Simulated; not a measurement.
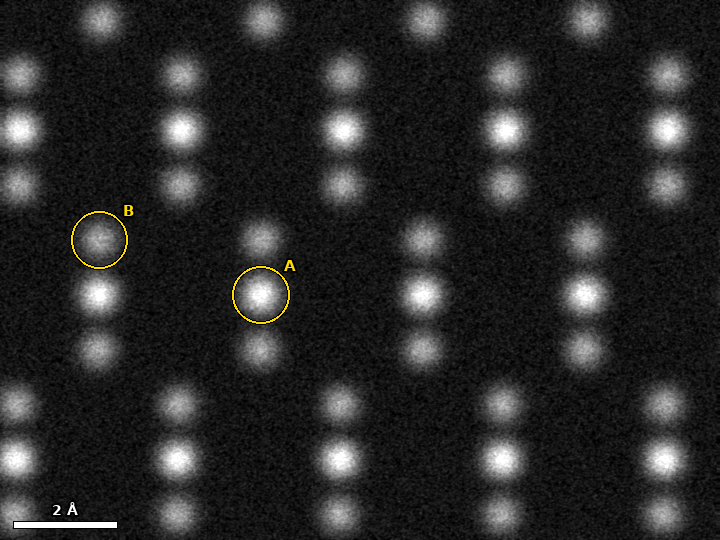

Z-contrast image of Yb (P6_3/mmc, No. 194) along [201]. The image is simulated as a sum over atoms of Z^1.8, blurred by a 0.50 Å probe (no channelling). The display is stretched by a gamma of 0.65; percentages refer to the linear signal. Shot noise and a slight drift were added. Model: the end point of a relaxation with DFT, PBE, plane waves (420 eV) with PAW, scalar-relativistic; the starting structure was generated, so it need not be a known form of this composition.

```
CELL_PARAMETERS angstrom
3.69527 0.00000 0.00000
-1.84763 3.20020 0.00000
0.00000 0.00000 12.07892
ATOMIC_POSITIONS crystal
Yb 0.00000 0.00000 0.00000
Yb 0.00000 0.00000 0.50000
Yb 0.33333 0.66667 0.25000
Yb 0.66667 0.33333 0.75000
```

What lies under each ring?

A: Yb (2 Yb per 14.16 Å along the beam; the brightest kind). B: Yb (1 Yb per 14.16 Å along the beam; about 50 % of the brightest peak). Brightness is counted from the darkest point of the image.

Run time: the PBE relaxation behind this (4 atoms in its input) took 2.2 min (wall time) on one thread (processor not recorded). The program was a development build.
